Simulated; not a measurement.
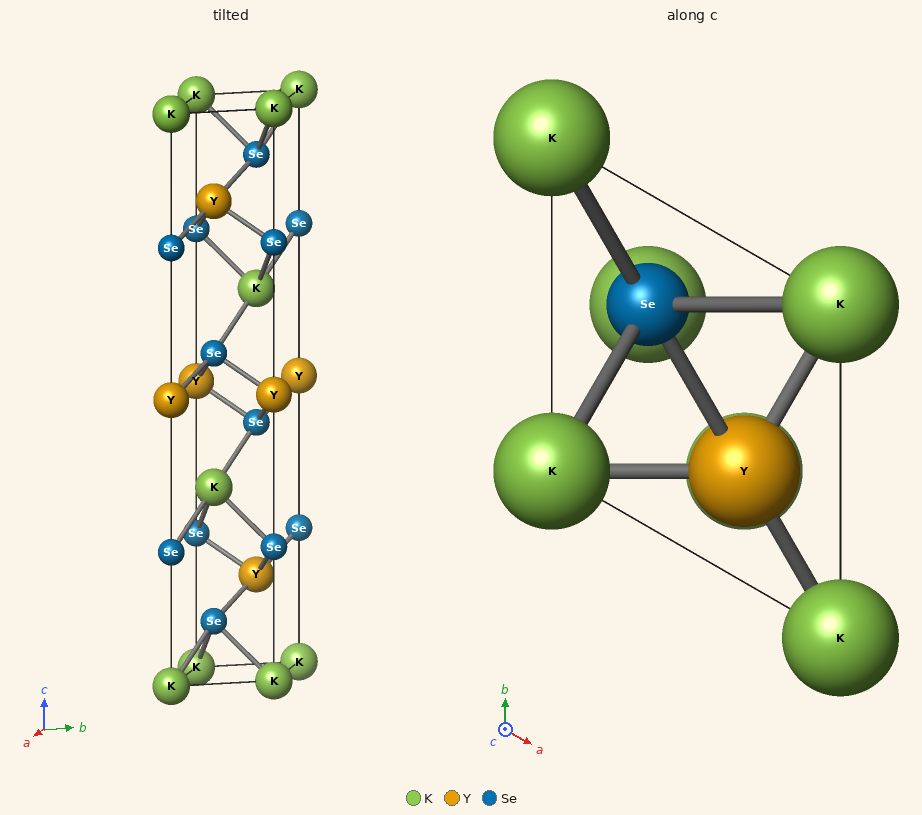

Ball-and-stick representation of a periodic structure, projected slightly off an axis and along the c axis. One conventional unit cell is framed, with atoms on its boundary repeated.

KYSe₂, α-NaFeO₂ type, space group R-3m (No. 166), a = 4.263 Å, b = 4.263 Å, c = 23.174 Å, α = 90.00°, β = 90.00°, γ = 120.00°. The initial geometry was a structure type filled with these elements by a generator (whether the compound takes this form wasn't checked). The cell was then strained or its atoms displaced on purpose. It was run through an electronic-structure code as a DFT input.

This one geometry was computed with an electronic-structure code (DFT, plane waves, PAW) at three levels of theory: HSE06, r2SCAN and PBE. It was relaxed with r2SCAN and then strained.

Q: How does the band gap change with the level of theory?

A: PBE: a gap of 2.04 eV, indirect; r2SCAN: a gap of 2.45 eV, indirect; HSE06: a gap of 2.92 eV, indirect.

Q: Collect the results in a table.

A:
| level | cutoff (eV) | k-mesh of the run's cell | gap (eV) | pressure (GPa) |
| --- | --- | --- | --- | --- |
| HSE06 | 420 | 6×6×6 | 2.92 | -1.6 |
| r2SCAN | 500 | 8×8×8 | 2.45 | -1.6 |
| PBE | 420 | 8×8×8 | 2.04 | -1.0 |

Gaps are taken on the k-mesh, the band path or extra points of each run.

Wall time of the runs with 4 atoms in the input: PBE single point, 5 s; r2SCAN single point, 11 s; HSE06 single point, 4.5 min. They ran on 4 threads of Arm Neoverse V1. Launch command: `dft run input.yaml --threads 4 --pin off --max-ram 4608MiB --backend cpu --events-out ev --progress --plain --runs-dir out`. This isn't a like-for-like benchmark. The hosts were shared with other jobs. The program was a development build.
